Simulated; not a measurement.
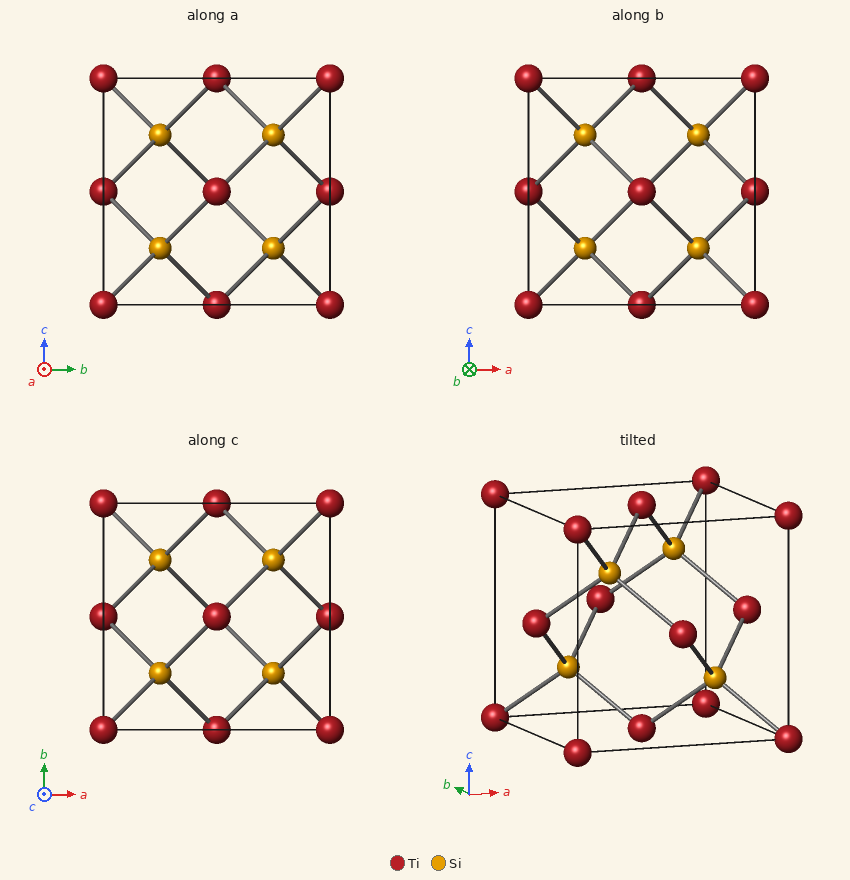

The figure gives a ball-and-stick picture of the atoms, viewed along the a axis, along the b axis, along the c axis and slightly off an axis. One conventional unit cell is framed, with atoms on its boundary repeated.

Lattice parameters: a = 5.693 Å, b = 5.693 Å, c = 5.693 Å, α = 90.00°, β = 90.00°, γ = 90.00°.

**Write the structure as a table of Wyckoff sites.**

Space group F-43m (No. 216).
```
atom  site       x       y       z
  Ti    4a  0.0000  0.0000  0.0000
  Si    4d  0.2500  0.2500  0.7500
```

The structure was taken from a structure type filled with these elements by a generator (whether the compound takes this form wasn't checked). The cell was then strained or its atoms displaced on purpose. It was run through an electronic-structure code as a DFT input.

The run behind this (2 atoms in its input) needed 6.1 s on one thread of Arm Neoverse V1, with a peak memory of 0.38 GiB. The host was shared, so the time is rough. The program was a development build.
